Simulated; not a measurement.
# O: geometry relaxation (part 2 of 2)

O (Fm-3m, 1 atom in the cell); DFT, PBE, PAW with the program's earlier generated frozen-core files (soft_1), scalar-relativistic, PAW set soft_1, no spin polarisation; cutoff 420 eV, 16×16×16 k-mesh, Fermi–Dirac smearing of 0.03 eV. The structure was built on a prototype by a generator; it need not be a known phase. It belongs to a series of runs on one base structure; here: cell and atoms relaxed from a first guess.

Geometry of the input (Å; fractional positions):
```
0.0000  1.7718  1.7718
1.7718  0.0000  1.7718
1.7718  1.7718  0.0000
O  0.0000  0.0000  0.0000
```

Log, continued:
```
SCF iter   1: F=—  HF=-562.239221 eV  |F-HF|=—  |Δ(HF+E_count)|=         —  Δρ=5.96e-5  dr2=4.39e-8  ethr=1.16e-6  ⟨swp⟩=2.2  Hψ=9649  notcnv=0
eigensolver tolerance schedule: the retry pair's looser diagonalisation over-reported the residual by 1581.85 of it (diagonalisation noise at 1.45 of the residual, at the tolerance the schedule requests for it); recorded, not acted on — ethr = c·dr2/N_el stays at c = 1.0e-1
SCF iter   2: F=—  HF=-562.239231 eV  |F-HF|=—  |Δ(HF+E_count)|=   1.01e-5  Δρ=2.55e-5  dr2=7.63e-9  ethr=7.32e-10  ⟨swp⟩=2.2  Hψ=1429  notcnv=0
SCF iter   3: F=—  HF=-562.239231 eV  |F-HF|=—  |Δ(HF+E_count)|=   9.56e-9  Δρ=4.94e-6  dr2=2.56e-10  ethr=1.27e-10  ⟨swp⟩=2.0  Hψ=1402  notcnv=0
SCF iter   4: F=-562.239231 eV  HF=-562.239231 eV  |F-HF|=3.07e-12  |Δ(HF+E_count)|=  4.48e-10  Δρ=1.89e-7  dr2=5.30e-13  ethr=1.00e-12  ⟨swp⟩=2.9  Hψ=3570  notcnv=0
SCF 9 converged in 4 iterations: F = -562.239231 eV  dr2 = 5.30e-13
relax step   9: F+E_penalty+E_count = -562.23923127 eV  Δ(F+E_penalty+E_count) = +2.498e-4 eV  max|allowed force component| = 0.000e0 eV/Å  Δτ_max = 0.0000 Å  P = -0.056 GPa  Ω = 7.988 Å³  stress off target by 5.59e-2 GPa  SCF on the basis re-selected at this cell (its energy is not comparable with the rows above)  (4 SCF iters)
basis re-selected at this cell: Δ(F+E_penalty+E_count) = +2.498e-4 eV, ΔP = -0.055 GPa vs the last step (what re-selecting the basis moved, of the pressure what is left beyond the Pulay correction that the steps carried, after the strain that the cell walked since its last selection, with what the two solves' SCF thresholds leave and, on support functions, any second-order correction that the steps lacked; it is no measure of the basis error at this ecutwfc). The dense FFT grid was sized anew with the basis: this SCF ran on 15×15×15 points, the steps before it on 16×16×16, so part of this shift can come from that change (see relax.cell in the input reference). This SCF's stress stands 5.59e-2 GPa from its target on what of the cell is left free (relax.cell.stress_tol is 5.00e-2 GPa) and its largest allowed force component is 0.00e0 eV/Å (relax.f_tol is 5.00e-3 eV/Å): not within both, so this SCF does not close the relaxation
iter 1 solved again at ethr=5.61e-10 eV; its pass at ethr=3.10e-3 eV (dr2=3.37e-8 eV) is discarded
SCF iter   1: F=—  HF=-562.239239 eV  |F-HF|=—  |Δ(HF+E_count)|=         —  Δρ=2.69e-5  dr2=3.36e-8  ethr=5.61e-10  ⟨swp⟩=2.5  Hψ=9066  notcnv=0
preconditioner: auto → none  [metal: Δε(μ)=0.003 eV  Ē_g=26.353 eV  σ=0.030 eV  W_gap=0.03  n_scr=0 (ndim 8)  ℏωp=32.2 eV  f_vac=0.000  D(μ)=1.01/eV (n_scr^D=14)]
SCF iter   2: F=-562.239249 eV  HF=-562.239249 eV  |F-HF|=3.71e-10  |Δ(HF+E_count)|=   1.03e-5  Δρ=4.24e-6  dr2=9.52e-10  ethr=1.30e-10  ⟨swp⟩=3.8  Hψ=3883  notcnv=0
SCF 10 converged in 2 iterations: F = -562.239249 eV  dr2 = 9.52e-10
relax step  10: F+E_penalty+E_count = -562.23924886 eV  Δ(F+E_penalty+E_count) = -1.759e-5 eV  max|allowed force component| = 0.000e0 eV/Å  Δτ_max = 0.0000 Å  P = -0.002 GPa  Ω = 7.985 Å³  energy of the carried Pulay correction = +1.705e-5 eV  (2 SCF iters, dr2 threshold 7.80e-9 eV, accepted)
iter 1 solved again at ethr=1.19e-6 eV; its pass at ethr=3.10e-3 eV (dr2=7.16e-5 eV) is discarded
SCF iter   1: F=—  HF=-562.239238 eV  |F-HF|=—  |Δ(HF+E_count)|=         —  Δρ=4.37e-6  dr2=1.02e-9  ethr=1.19e-6  ⟨swp⟩=2.2  Hψ=9643  notcnv=0
eigensolver tolerance schedule: the retry pair's looser diagonalisation over-reported the residual by 69889.70 of it (diagonalisation noise at an unbounded share of the residual, at the tolerance the schedule requests for it); recorded, not acted on — ethr = c·dr2/N_el stays at c = 1.0e-1
SCF iter   2: F=—  HF=-562.239249 eV  |F-HF|=—  |Δ(HF+E_count)|=   1.08e-5  Δρ=1.70e-6  dr2=1.06e-10  ethr=1.71e-11  ⟨swp⟩=2.3  Hψ=1513  notcnv=0
SCF iter   3: F=-562.239249 eV  HF=-562.239249 eV  |F-HF|=1.77e-11  |Δ(HF+E_count)|=  1.84e-10  Δρ=5.21e-7  dr2=9.13e-12  ethr=1.00e-12  ⟨swp⟩=2.4  Hψ=3409  notcnv=0
SCF 11 converged in 3 iterations: F = -562.239249 eV  dr2 = 9.13e-12
relax step  11: F+E_penalty+E_count = -562.23924886 eV  Δ(F+E_penalty+E_count) = -1.864e-10 eV  max|allowed force component| = 0.000e0 eV/Å  Δτ_max = 0.0000 Å  P = -0.003 GPa  Ω = 7.985 Å³  stress off target by 3.15e-3 GPa  SCF on the basis re-selected at this cell (its energy is not comparable with the rows above)  (3 SCF iters)
```

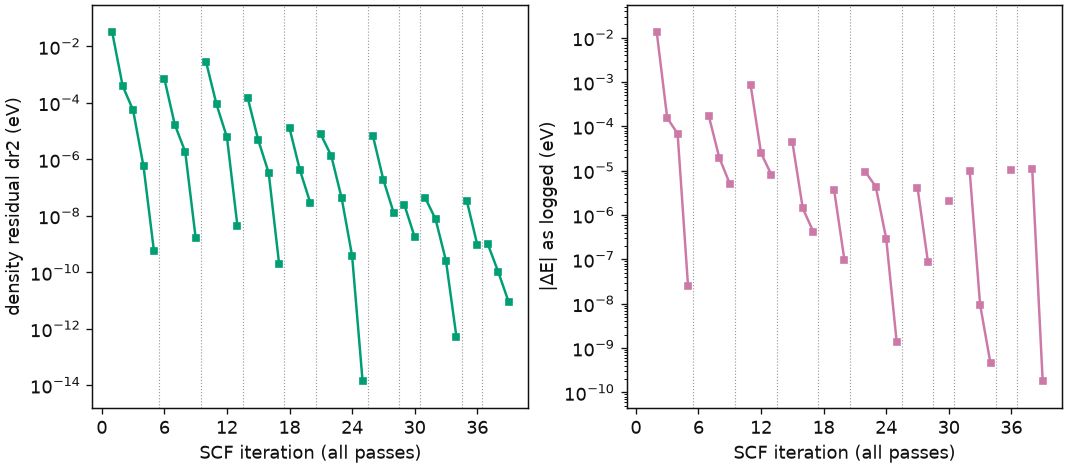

**Figure 1.** Convergence of the self-consistent field: density residual dr2 and size of the energy change against the SCF iteration. The dotted lines part the SCF passes of the relaxation: geometry steps, rejected trials and re-solves on a re-selected basis. The 11 passes take 2 to 5 iterations each, 39 in all.

```
basis re-selected at this cell: Δ(F+E_penalty+E_count) = -1.864e-10 eV, ΔP = -0.001 GPa vs the last step (what re-selecting the basis moved, of the pressure what is left beyond the Pulay correction that the steps carried, after the strain that the cell walked since its last selection, with what the two solves' SCF thresholds leave and, on support functions, any second-order correction that the steps lacked; it is no measure of the basis error at this ecutwfc). This SCF's stress stands 3.15e-3 GPa from its target on what of the cell is left free (relax.cell.stress_tol is 5.00e-2 GPa) and its largest allowed force component is 0.00e0 eV/Å (relax.f_tol is 5.00e-3 eV/Å): within both
SCF converged after 3 iterations
Free energy (F): -562.239249 eV
Harris-Foulkes:  -562.239249 eV  (|F-HF|=1.77e-11)
Internal energy: -562.236148 eV  (E = F + TS)
E sigma→0 (E₀):  -562.237698 eV
Entropy (-TS):   -0.003101 eV (-3.101 meV/atom)
Fermi energy:    4.786008 eV
--- Per-component energies (eV) ---
  E_band       = -16.053599
  E_kinetic    = 160.012311
  E_local      = -241.666137  (includes V_loc(G=0)·N_el)
  E_nonlocal   = 52.222417
  E_hartree    = 70.194054
  E_xc         = -69.111211
  E_vxc        = -88.041850  (∫ρ·V_xc dr)
  E_paw        = -159.336803  (= ΣΔE_a)
  E_vpaw       = -38.969094  (= ΣTr[D̂ρ^β])
  E_aug_tail   = 0.000668  (compensation charges beyond the density's cutoff)
  E_ewald      = -374.551447
  E_smearing   = -0.003101  (= −TS)
  E_closure    = 0.000000  (closes the sum)
  Σ components = -562.239249   (vs F -562.239249, Δ=0.00e0)
--- Forces (eV/Å), atoms counted from 1 ---
  atom   1  O     -0.00000000     0.00000000     0.00000000
  max |Σ_I F_I| component: 2.88e-32 eV/Å
--- Stress (GPa, compression-positive) ---
       -0.003147       0.000000       0.000000
        0.000000      -0.003147      -0.000000
        0.000000      -0.000000      -0.003147
  P = ⅓ Tr σ = -0.0031 GPa (-0.031 kbar)
--- Band table (eV; the first three rows and the last of 145) ---
  k-point 0: bands = ["-16.2886", "6.6288", "6.6288", "6.6288", "23.0335", "39.3232", "39.3232"]
  k-point 1: bands = ["-16.1771", "6.3153", "6.5963", "6.5963", "23.2431", "37.7829", "39.4549"]
  k-point 2: bands = ["-15.8474", "5.4365", "6.5056", "6.5056", "23.8080", "35.4345", "39.7250"]
  k-point 144: bands = ["-10.5382", "1.2734", "1.2734", "3.2888", "24.8083", "31.0820", "31.0820"]
--- Relaxed structure (8 steps of the walk, 8 accepted, 3 SCFs on fresh bases) ---
  F+E_penalty+E_count = -562.23924886 eV   max|allowed force component| = 0.000e0 eV/Å   (the final SCF, on the basis selected at the relaxed cell)
  cell:  # Å, volume = 7.9847 Å³
    - [2.1416485605965744e-33, 1.5863868670223245, 1.5863868670223245]
    - [1.5863868670223245, -4.522142709396312e-34, 1.5863868670223245]
    - [1.5863868670223245, 1.5863868670223245, -2.5954551292561912e-34]
  atoms:
    - { symbol: O, position: [0.0, 0.0, 0.0] }
```

File rho_z.tsv:
```
# z_ang	rho[e/angstrom^3]
# format = dft-planar-average/11
# lattice	0.000000000	1.586386867	1.586386867
# lattice	1.586386867	-0.000000000	1.586386867
# lattice	1.586386867	1.586386867	-0.000000000
# sites	1
# site	8	0.000000000	0.000000000	0.000000000
0.000000	1.482102e0
0.149566	1.393496e0
0.299132	1.159848e0
0.448698	8.624669e-1
0.598264	5.896035e-1
0.747830	3.924580e-1
0.897396	2.752181e-1
1.046962	2.216543e-1
1.196528	2.216543e-1
1.346094	2.752181e-1
1.495660	3.924580e-1
1.645226	5.896035e-1
1.794792	8.624669e-1
1.944358	1.159848e0
2.093924	1.393496e0
```

File v_z.tsv:
```
# z_ang	v_es[eV]	v_tot[eV]
# format = dft-planar-average/11
# xc	pbe
# density_cutoff_ev	1680
# datasets	O=:simpson_from_first_knot:soft
# lattice	0.000000000	1.586386867	1.586386867
# lattice	1.586386867	-0.000000000	1.586386867
# lattice	1.586386867	1.586386867	-0.000000000
# sites	1
# site	8	0.000000000	0.000000000	0.000000000
0.000000	-4.803868e0	-1.943657e1
0.149566	-4.152217e0	-1.858308e1
0.299132	-2.365802e0	-1.621240e1
0.448698	2.410888e-1	-1.268570e1
0.598264	3.418788e0	-8.356309e0
0.747830	6.809776e0	-3.754039e0
0.897396	9.039751e0	-4.762552e-1
1.046962	9.657358e0	7.591511e-1
1.196528	9.657358e0	7.591511e-1
1.346094	9.039751e0	-4.762552e-1
1.495660	6.809776e0	-3.754039e0
1.645226	3.418788e0	-8.356309e0
1.794792	2.410888e-1	-1.268570e1
1.944358	-2.365802e0	-1.621240e1
2.093924	-4.152217e0	-1.858308e1
```

Trajectory as extended XYZ (Å, eV, eV/Å), 11 frames, from step=1 to step=11:
```
1
Lattice="0.0000 1.7718 1.7718 1.7718 0.0000 1.7718 1.7718 1.7718 0.0000" Properties=species:S:1:pos:R:3:forces:R:3 step=1 energy=-561.95559 pressure_GPa=-20.76
O     0.0000    0.0000    0.0000    0.0000   0.0000   0.0000
1
Lattice="0.0000 1.6854 1.6854 1.6854 0.0000 1.6854 1.6854 1.6854 0.0000" Properties=species:S:1:pos:R:3:forces:R:3 step=2 energy=-562.14378 pressure_GPa=-15.98
O     0.0000    0.0000    0.0000    0.0000   0.0000   0.0000
1
Lattice="0.0000 1.5990 1.5990 1.5990 0.0000 1.5990 1.5990 1.5990 0.0000" Properties=species:S:1:pos:R:3:forces:R:3 step=3 energy=-562.24035 pressure_GPa=-2.44
O     0.0000    0.0000    0.0000    0.0000   0.0000   0.0000
1
Lattice="0.0000 1.5853 1.5853 1.5853 0.0000 1.5853 1.5853 1.5853 0.0000" Properties=species:S:1:pos:R:3:forces:R:3 step=4 energy=-562.24230 pressure_GPa=1.05
O     0.0000    0.0000    0.0000    0.0000   0.0000   0.0000
1
Lattice="0.0000 1.5892 1.5892 1.5892 0.0000 1.5892 1.5892 1.5892 0.0000" Properties=species:S:1:pos:R:3:forces:R:3 step=5 energy=-562.24221 pressure_GPa=0.02
O     0.0000    0.0000    0.0000    0.0000   0.0000   0.0000
1
Lattice="0.0000 1.5892 1.5892 1.5892 0.0000 1.5892 1.5892 1.5892 0.0000" Properties=species:S:1:pos:R:3:forces:R:3 step=6 energy=-562.23917 pressure_GPa=-0.73
O     0.0000    0.0000    0.0000    0.0000   0.0000   0.0000
1
Lattice="0.0000 1.5864 1.5864 1.5864 0.0000 1.5864 1.5864 1.5864 0.0000" Properties=species:S:1:pos:R:3:forces:R:3 step=7 energy=-562.23950 pressure_GPa=0.05
O     0.0000    0.0000    0.0000    0.0000   0.0000   0.0000
1
Lattice="0.0000 1.5866 1.5866 1.5866 0.0000 1.5866 1.5866 1.5866 0.0000" Properties=species:S:1:pos:R:3:forces:R:3 step=8 energy=-562.23948 pressure_GPa=-0.00
O     0.0000    0.0000    0.0000    0.0000   0.0000   0.0000
1
Lattice="0.0000 1.5866 1.5866 1.5866 0.0000 1.5866 1.5866 1.5866 0.0000" Properties=species:S:1:pos:R:3:forces:R:3 step=9 energy=-562.23923 pressure_GPa=-0.06
O     0.0000    0.0000    0.0000    0.0000   0.0000   0.0000
1
Lattice="0.0000 1.5864 1.5864 1.5864 0.0000 1.5864 1.5864 1.5864 0.0000" Properties=species:S:1:pos:R:3:forces:R:3 step=10 energy=-562.23925 pressure_GPa=-0.00
O     0.0000    0.0000    0.0000    0.0000   0.0000   0.0000
1
Lattice="0.0000 1.5864 1.5864 1.5864 0.0000 1.5864 1.5864 1.5864 0.0000" Properties=species:S:1:pos:R:3:forces:R:3 step=11 energy=-562.23925 pressure_GPa=-0.00
O     0.0000    0.0000    0.0000    0.0000   0.0000   0.0000
```

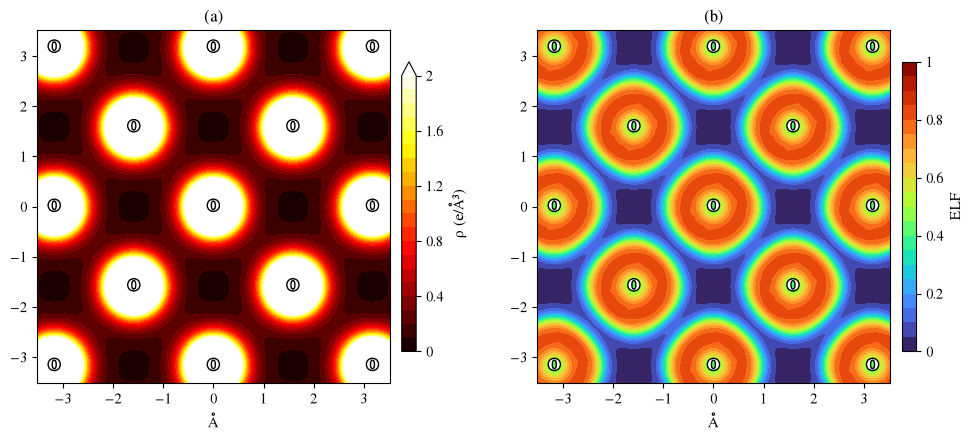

**Figure 2.** (a) valence pseudo-density; (b) ELF on the (010) plane of the conventional cell. Atoms in the plane: O. Away from the nuclei the density in this plane falls to 0.07 e/Å³ at its lowest. Core electrons are frozen (PAW), so the fields are smoothed inside the atomic spheres.

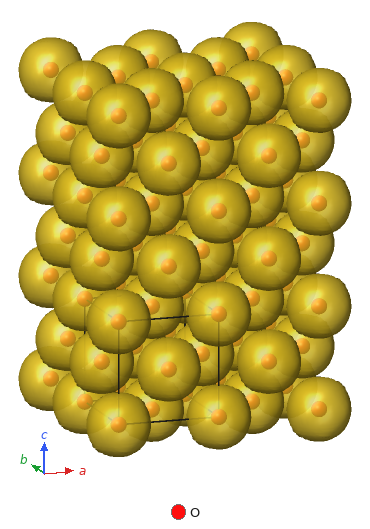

**Figure 3.** Isosurface of the valence charge density (pseudo) at 0.3 e/Å³ (yellow), seen slightly off an axis. Sticks mark near contacts. The outline is the cell set on symmetry axes. At this value the density breaks into separate islands; it holds about 85 % of the electrons treated as valence. It is pinched off along the O–O (2.24 Å) contacts. On the grid the lowest density along these lines, outside the cores, is 0.25 e/Å³ (O–O, 2.24 Å).

Run time: the run behind this took 7 s (wall time) on one thread of Arm Neoverse V2, with a peak memory of 0.25 GiB. The command was `dft run input.yaml --threads 1 --pin off --max-ram 2048MiB --backend cpu --events-out ev --progress --plain --runs-dir out`. The host was shared, and the program was a development build.
